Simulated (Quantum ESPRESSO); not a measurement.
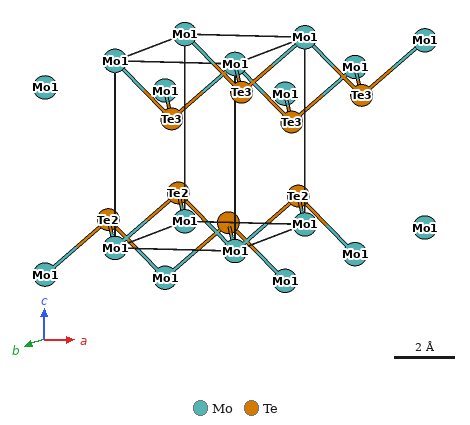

**Figure 1.** The input geometry (ball-and-stick view of the cell of the calculation, repeated 2 × 2 × 1, seen at an oblique angle; atoms are numbered from 1 in the order of the input). An atom can appear more than once, as a periodic image. Near neighbours in the periodic cell (some may lie outside the picture): Mo has 6 Te at 2.84 Å; Te has 3 Mo at 2.84 Å.

MoTe₂: single-point calculation (part 1 of 2)

The run: single-point calculation of MoTe₂ (P-3m1, 3 atoms in the cell). Method and program: Kohn-Sham DFT of a periodic cell, RPBE, DFT+U, PseudoDojo 0.4 SR PBEsol stringent, spin-polarised (Quantum ESPRESSO 7.5).

The structure was built on a prototype by a generator; it need not be a known phase.

The program's output:
```
This program is part of the open-source Quantum ESPRESSO suite
     for quantum simulation of materials; please cite
         "P. Giannozzi et al., J. Phys.:Condens. Matter 21 395502 (2009);
         "P. Giannozzi et al., J. Phys.:Condens. Matter 29 465901 (2017);
         "P. Giannozzi et al., J. Chem. Phys. 152 154105 (2020);
          URL
     in publications or presentations arising from this work. More details at

     IMPORTANT: XC functional enforced from input :
     Exchange-correlation= RPBE
                           (   1   4  44   4   0   0   0)
     Any further DFT definition will be discarded
     Please, verify this is what you really want

     Message from routine setup:
     using ibrav=0 with symmetry is DISCOURAGED, use correct ibrav instead

     K-points division:     npool     =       2
     Subspace diagonalization in iterative solution of the eigenvalue problem:
     a serial algorithm will be used

     G-vector sticks info
     --------------------
     sticks:   dense  smooth     PW     G-vecs:    dense   smooth      PW
     Sum        1417    1417    397                70575    70575   10347

     Using Slab Decomposition

     bravais-lattice index     =            0
     lattice parameter (alat)  =       8.0000  a.u.
     unit-cell volume          =     612.5456 (a.u.)^3
     number of atoms/cell      =            3
     number of atomic types    =            2
     number of electrons       =        62.00
     number of Kohn-Sham states=           45
     kinetic-energy cutoff     =      90.0000  Ry
     charge density cutoff     =     360.0000  Ry
     scf convergence threshold =      1.2E-07
     mixing beta               =       0.7000
     number of iterations used =           20  plain     mixing
     Exchange-correlation= RPBE
                           (   1   4  44   4   0   0   0)
     Hubbard projectors: ortho-atomic
     Hubbard parameters of DFT+U (Dudarev formulation) in eV:
     U(Mo-4d) =  3.0000

     Internal variables: lda_plus_u =T, lda_plus_u_kind = 0

     Internal variables: orbital_resolved =F, hub_pot_fix =F, apply_U = F

     celldm(1)=   8.000000  celldm(2)=   0.000000  celldm(3)=   0.000000
     celldm(4)=   0.000000  celldm(5)=   0.000000  celldm(6)=   0.000000

     crystal axes: (cart. coord. in units of alat)
               a(1) = (   0.949619   0.000000   0.000000 )
               a(2) = (  -0.474809   0.822394   0.000000 )
               a(3) = (   0.000000   0.000000   1.531932 )

     reciprocal axes: (cart. coord. in units 2 pi/alat)
               b(1) = (  1.053054  0.607981 -0.000000 )
               b(2) = (  0.000000  1.215962  0.000000 )
               b(3) = (  0.000000 -0.000000  0.652771 )

     PseudoPot. # 1 for Mo read from file:
     Mo.upf
     Pseudo is Norm-conserving + core correction, Zval = 14.0
     Generated using ONCVPSP code by D. R. Hamann
     Using radial grid of 1640 points,  6 beta functions with:
                l(1) =   0
                l(2) =   0
                l(3) =   1
                l(4) =   1
                l(5) =   2
                l(6) =   2

     PseudoPot. # 2 for Te read from file:
     Te.upf
     Pseudo is Norm-conserving + core correction, Zval = 24.0
     Generated using ONCVPSP code by D. R. Hamann
     Using radial grid of 1294 points,  6 beta functions with:
                l(1) =   0
                l(2) =   0
                l(3) =   1
                l(4) =   1
                l(5) =   2
                l(6) =   2

     atomic species   valence    mass     pseudopotential
     Mo               14.00    95.95000     Mo( 1.00)
     Te               24.00   127.60000     Te( 1.00)

     Starting magnetic structure
     atomic species   magnetization
     Mo              0.143
     Te              0.000

     12 Sym. Ops., with inversion, found

   Cartesian axes

     site n.     atom                  positions (alat units)
         1        Mo     tau(   1) = (   0.0000000   0.0000000   0.0000000  )
         2        Te     tau(   2) = (   0.0000000   0.5482625   0.3860468  )
         3        Te     tau(   3) = (   0.4748093   0.2741313   1.1458850  )

     number of k points=    12  Gaussian smearing, width (Ry)=  0.0037
                       cart. coord. in units 2pi/alat
        k(    1) = (   0.0000000   0.0000000   0.0000000), wk =   0.0133333
        k(    2) = (   0.0000000   0.0000000   0.2175902), wk =   0.0266667
        k(    3) = (   0.0000000   0.2431925   0.0000000), wk =   0.0800000
        k(    4) = (   0.0000000   0.2431925   0.2175902), wk =   0.0800000
        k(    5) = (   0.0000000   0.4863850   0.0000000), wk =   0.0800000
        k(    6) = (   0.0000000   0.4863850   0.2175902), wk =   0.0800000
        k(    7) = (   0.2106109   0.3647887   0.0000000), wk =   0.0800000
        k(    8) = (   0.2106109   0.3647887   0.2175902), wk =   0.1600000
        k(    9) = (   0.2106109   0.6079812   0.0000000), wk =   0.0800000
        k(   10) = (   0.2106109   0.6079812   0.2175902), wk =   0.1600000
        k(   11) = (   0.0000000   0.2431925  -0.2175902), wk =   0.0800000
        k(   12) = (   0.0000000   0.4863850  -0.2175902), wk =   0.0800000

     Dense  grid:    70575 G-vectors     FFT dimensions: (  45,  45,  75)

     Generating pointlists ...
     new r_m :   0.2766 (alat units)  2.2128 (a.u.) for type    1
     new r_m :   0.2766 (alat units)  2.2128 (a.u.) for type    2

     Initial potential from superposition of free atoms

     starting charge      61.9983, renormalised to      62.0000

     STARTING HUBBARD OCCUPATIONS:

     =================== HUBBARD OCCUPATIONS ===================
     ------------------------ ATOM    1 ------------------------
     Tr[ns(  1)] (up, down, total) =   5.00000  0.00000  5.00000
     Atomic magnetic moment for atom   1 =   5.00000
     SPIN  1
     eigenvalues:
       1.000  1.000  1.000  1.000  1.000
     eigenvectors (columns):
       1.000  0.000  0.000  0.000  0.000
       0.000  1.000  0.000  0.000  0.000
       0.000  0.000  1.000  0.000  0.000
       0.000  0.000  0.000  1.000  0.000
       0.000  0.000  0.000  0.000  1.000
     occupation matrix ns (before diag.):
       1.000  0.000  0.000  0.000  0.000
       0.000  1.000  0.000  0.000  0.000
       0.000  0.000  1.000  0.000  0.000
       0.000  0.000  0.000  1.000  0.000
       0.000  0.000  0.000  0.000  1.000
     SPIN  2
     eigenvalues:
       0.000  0.000  0.000  0.000  0.000
     eigenvectors (columns):
       1.000  0.000  0.000  0.000  0.000
       0.000  1.000  0.000  0.000  0.000
       0.000  0.000  1.000  0.000  0.000
       0.000  0.000  0.000  1.000  0.000
       0.000  0.000  0.000  0.000  1.000
     occupation matrix ns (before diag.):
       0.000  0.000  0.000  0.000  0.000
       0.000  0.000  0.000  0.000  0.000
       0.000  0.000  0.000  0.000  0.000
       0.000  0.000  0.000  0.000  0.000
       0.000  0.000  0.000  0.000  0.000

     Number of occupied Hubbard levels =    5.0000

     Atomic wfc used for Hubbard projectors are orthogonalized

     Starting wfcs are   36 randomized atomic wfcs +    9 random wfcs

     Self-consistent Calculation

     iteration #  1     ecut=    90.00 Ry     beta= 0.70
     Davidson diagonalization with overlap
     ethr =  1.00E-02,  avg # of iterations =  6.4

     =================== HUBBARD OCCUPATIONS ===================
     ------------------------ ATOM    1 ------------------------
     Tr[ns(  1)] (up, down, total) =   3.92217  0.85450  4.77668
     Atomic magnetic moment for atom   1 =   3.06767
     SPIN  1
     eigenvalues:
       0.621  0.621  0.889  0.889  0.902
     eigenvectors (columns):
       0.000  0.000  0.000  0.000 -1.000
      -0.816  0.252  0.157 -0.496  0.000
      -0.252 -0.816  0.496  0.157  0.000
      -0.153 -0.497 -0.814 -0.257 -0.000
      -0.497  0.153 -0.257  0.814 -0.000
     occupation matrix ns (before diag.):
       0.902  0.000 -0.000  0.000  0.000
       0.000  0.694  0.000 -0.000 -0.119
      -0.000  0.000  0.694 -0.119  0.000
       0.000 -0.000 -0.119  0.816 -0.000
       0.000 -0.119  0.000 -0.000  0.816
     SPIN  2
     eigenvalues:
       0.096  0.101  0.101  0.278  0.278
     eigenvectors (columns):
       1.000 -0.000  0.000 -0.000  0.000
       0.000  0.201 -0.543 -0.745 -0.331
       0.000  0.543  0.201 -0.331  0.745
      -0.000 -0.764 -0.283 -0.235  0.529
      -0.000 -0.283  0.764 -0.529 -0.235
     occupation matrix ns (before diag.):
       0.096  0.000  0.000  0.000  0.000
       0.000  0.219  0.000 -0.000  0.084
       0.000  0.000  0.219  0.084  0.000
       0.000 -0.000  0.084  0.160 -0.000
       0.000  0.084  0.000 -0.000  0.160

     Number of occupied Hubbard levels =    4.7767

     Threshold (ethr) on eigenvalues was too large:
     Diagonalizing with lowered threshold

     Davidson diagonalization with overlap
     ethr =  1.84E-04,  avg # of iterations =  3.0

     total energy              =   -1265.52557384 Ry
     estimated scf accuracy    <       0.11401314 Ry

     total magnetization       =     2.30 Bohr mag/cell
     absolute magnetization    =     3.52 Bohr mag/cell

     iteration #  2     ecut=    90.00 Ry     beta= 0.70
     Davidson diagonalization with overlap
     ethr =  1.84E-04,  avg # of iterations =  2.4

     total energy              =   -1265.49149986 Ry
     estimated scf accuracy    <       0.56685346 Ry

     total magnetization       =     2.51 Bohr mag/cell
     absolute magnetization    =     3.50 Bohr mag/cell

     iteration #  3     ecut=    90.00 Ry     beta= 0.70
     Davidson diagonalization with overlap
     ethr =  1.84E-04,  avg # of iterations =  2.0

     total energy              =   -1265.58635952 Ry
     estimated scf accuracy    <       0.03317367 Ry

     total magnetization       =     2.31 Bohr mag/cell
     absolute magnetization    =     3.55 Bohr mag/cell

     iteration #  4     ecut=    90.00 Ry     beta= 0.70
     Davidson diagonalization with overlap
     ethr =  5.35E-05,  avg # of iterations =  2.3

     total energy              =   -1265.59469870 Ry
     estimated scf accuracy    <       0.00204619 Ry

     total magnetization       =     2.35 Bohr mag/cell
     absolute magnetization    =     3.60 Bohr mag/cell

     iteration #  5     ecut=    90.00 Ry     beta= 0.70
     Davidson diagonalization with overlap
     ethr =  3.30E-06,  avg # of iterations =  3.4

     total energy              =   -1265.59570232 Ry
     estimated scf accuracy    <       0.00011034 Ry

     total magnetization       =     2.35 Bohr mag/cell
     absolute magnetization    =     3.65 Bohr mag/cell

     iteration #  6     ecut=    90.00 Ry     beta= 0.70
     Davidson diagonalization with overlap
     ethr =  1.78E-07,  avg # of iterations =  2.4

     total energy              =   -1265.59576202 Ry
     estimated scf accuracy    <       0.00001091 Ry

     total magnetization       =     2.35 Bohr mag/cell
     absolute magnetization    =     3.66 Bohr mag/cell

     iteration #  7     ecut=    90.00 Ry     beta= 0.70
     Davidson diagonalization with overlap
     ethr =  1.76E-08,  avg # of iterations =  2.0

     total energy              =   -1265.59576919 Ry
     estimated scf accuracy    <       0.00000095 Ry

     total magnetization       =     2.35 Bohr mag/cell
     absolute magnetization    =     3.67 Bohr mag/cell

     iteration #  8     ecut=    90.00 Ry     beta= 0.70
     Davidson diagonalization with overlap
     ethr =  1.53E-09,  avg # of iterations =  2.0

     Magnetic moment per site  (integrated on atomic sphere of radius R)
     atom   1 (R=0.277)  charge= 11.8415  magn=  2.4590
     atom   2 (R=0.277)  charge= 21.4445  magn= -0.2266
     atom   3 (R=0.277)  charge= 21.4445  magn= -0.2266

     End of self-consistent calculation

     =================== HUBBARD OCCUPATIONS ===================
     ------------------------ ATOM    1 ------------------------
     Tr[ns(  1)] (up, down, total) =   4.04698  1.01782  5.06480
     Atomic magnetic moment for atom   1 =   3.02917
     SPIN  1
     eigenvalues:
       0.597  0.597  0.950  0.950  0.953
     eigenvectors (columns):
       0.000  0.000  0.000  0.000 -1.000
      -0.779  0.302  0.161 -0.525  0.000
      -0.302 -0.779  0.525  0.161  0.000
      -0.199 -0.512 -0.799 -0.244 -0.000
      -0.512  0.199 -0.244  0.799 -0.000
     occupation matrix ns (before diag.):
       0.953  0.000 -0.000  0.000  0.000
       0.000  0.703  0.000 -0.000 -0.162
      -0.000  0.000  0.703 -0.162  0.000
       0.000 -0.000 -0.162  0.843 -0.000
       0.000 -0.162  0.000 -0.000  0.843
     SPIN  2
     eigenvalues:
       0.088  0.091  0.091  0.374  0.374
     eigenvectors (columns):
       1.000 -0.000  0.000 -0.000  0.000
       0.000  0.203 -0.530 -0.759 -0.318
       0.000  0.530  0.203 -0.318  0.759
      -0.000 -0.769 -0.294 -0.219  0.524
      -0.000 -0.294  0.769 -0.524 -0.219
     occupation matrix ns (before diag.):
       0.088  0.000  0.000  0.000  0.000
       0.000  0.283  0.000 -0.000  0.133
       0.000  0.000  0.283  0.133  0.000
       0.000 -0.000  0.133  0.182 -0.000
       0.000  0.133  0.000 -0.000  0.182

     Number of occupied Hubbard levels =    5.0648

 ------ SPIN UP ------------

          k = 0.0000 0.0000 0.0000 (  8893 PWs)   bands (ev):

  -148.4431-148.4431 -98.5126 -98.5126 -98.5124 -98.5124 -98.4950 -98.4946
   -50.9259 -25.8252 -25.8252 -25.7970 -25.7970 -25.7819 -25.7819 -25.7810
   -25.7810 -25.7737 -25.7727 -25.1001 -25.0481 -25.0481  -1.1179   0.3769
     5.4695   7.2029   7.2029   8.4646   8.4646   8.9603  11.2653  11.2653
    11.4361  13.4399  13.4399  15.1385  15.7268  17.9096  17.9096  20.5373
    20.6783  21.4858  21.4859  21.6776  21.7240

          k = 0.0000 0.0000 0.2176 (  8839 PWs)   bands (ev):

  -148.4431-148.4431 -98.5126 -98.5126 -98.5124 -98.5124 -98.4949 -98.4946
   -50.9259 -25.8259 -25.8259 -25.7964 -25.7964 -25.7812 -25.7812 -25.7807
   -25.7807 -25.7740 -25.7721 -25.1002 -25.0482 -25.0482  -0.8959  -0.0132
     6.1118   7.2241   7.2241   8.4583   8.4583   8.9060  10.3252  11.0798
    11.0798  13.7737  13.7737  15.4089  16.9974  17.7991  17.7991  19.0363
    19.8515  20.2274  20.2274  21.8274  22.5885

          k = 0.0000 0.2432 0.0000 (  8852 PWs)   bands (ev):

  -148.4435-148.4431 -98.5126 -98.5125 -98.5125 -98.5124 -98.4949 -98.4947
   -50.9254 -25.8239 -25.8176 -25.8053 -25.7954 -25.7846 -25.7836 -25.7796
   -25.7789 -25.7718 -25.7714 -25.0892 -25.0663 -25.0503  -0.7635   0.4118
     5.9391   6.8425   7.5502   7.9957   8.1404   8.7080  10.1702  10.7870
    10.9093  13.0797  13.4423  16.2318  17.1697  17.7861  18.6282  18.7872
    19.1397  20.3061  20.7536  21.0266  22.0198

          k = 0.0000 0.2432 0.2176 (  8851 PWs)   bands (ev):

  -148.4436-148.4431 -98.5126 -98.5125 -98.5125 -98.5124 -98.4949 -98.4947
   -50.9254 -25.8237 -25.8179 -25.8050 -25.7954 -25.7843 -25.7834 -25.7804
   -25.7793 -25.7714 -25.7712 -25.0892 -25.0663 -25.0503  -0.5712   0.1195
     6.2832   6.9141   7.5584   7.7424   8.0982   8.7248  10.0937  11.1383
    11.2601  12.3780  13.0653  15.8399  16.9256  17.7696  19.2231  19.3021
    19.6297  20.3888  20.8066  21.4260  22.4374

          k = 0.0000 0.4864 0.0000 (  8830 PWs)   bands (ev):

  -148.4442-148.4431 -98.5127 -98.5126 -98.5124 -98.5124 -98.4949 -98.4947
   -50.9250 -25.8227 -25.8223 -25.7992 -25.7929 -25.7858 -25.7841 -25.7810
   -25.7776 -25.7701 -25.7692 -25.1010 -25.0671 -25.0537   0.0083   0.4141
     5.8375   6.8630   7.5557   7.6730   8.3811   8.5184   9.1398   9.8146
     9.8435  12.9578  13.7313  15.9176  16.1726  17.2177  17.9295  19.6000
    20.3584  20.9261  22.7185  22.8002  23.4716

          k = 0.0000 0.4864 0.2176 (  8807 PWs)   bands (ev):

  -148.4442-148.4431 -98.5127 -98.5126 -98.5124 -98.5124 -98.4948 -98.4947
   -50.9250 -25.8224 -25.8211 -25.7992 -25.7937 -25.7857 -25.7839 -25.7814
   -25.7785 -25.7696 -25.7688 -25.1010 -25.0672 -25.0536   0.0059   0.4371
     5.6592   6.7301   7.4306   7.5791   8.5512   8.5516   9.4026  10.1361
    10.4250  12.8622  13.1056  14.9519  15.6288  17.8434  18.8118  19.0319
    20.0710  22.5329  22.5879  22.6845  23.3649

          k = 0.2106 0.3648 0.0000 (  8821 PWs)   bands (ev):

  -148.4439-148.4433 -98.5126 -98.5126 -98.5125 -98.5124 -98.4948 -98.4948
   -50.9249 -25.8236 -25.8129 -25.8069 -25.7948 -25.7855 -25.7842 -25.7796
   -25.7792 -25.7702 -25.7696 -25.0859 -25.0758 -25.0568  -0.1923   0.4459
     6.5429   6.7325   6.8494   7.6921   8.1293   8.7732   9.1553   9.6579
    11.1069  12.2880  13.5143  15.9558  17.8845  18.0120  18.4369  18.5274
    18.8221  21.0710  21.8506  22.4592  22.9554

          k = 0.2106 0.3648 0.2176 (  8838 PWs)   bands (ev):

  -148.4440-148.4433 -98.5126 -98.5126 -98.5125 -98.5124 -98.4948 -98.4947
   -50.9249 -25.8232 -25.8139 -25.8060 -25.7950 -25.7856 -25.7838 -25.7803
   -25.7797 -25.7699 -25.7695 -25.0858 -25.0758 -25.0568  -0.0485   0.2770
     6.2788   6.6841   7.1730   7.8304   7.8822   8.8531   9.4692   9.9725
    10.5305  12.4554  13.3051  16.5591  16.8918  17.6169  18.6469  18.7315
    19.1466  20.2937  21.4874  22.4507  23.5530

          k = 0.2106 0.6080 0.0000 (  8806 PWs)   bands (ev):
```

Time and hardware: the RPBE+U single point behind this (3 atoms in its input) took 72 s (wall time) on 2 MPI ranks of Arm Neoverse V2. The host was shared with other jobs.
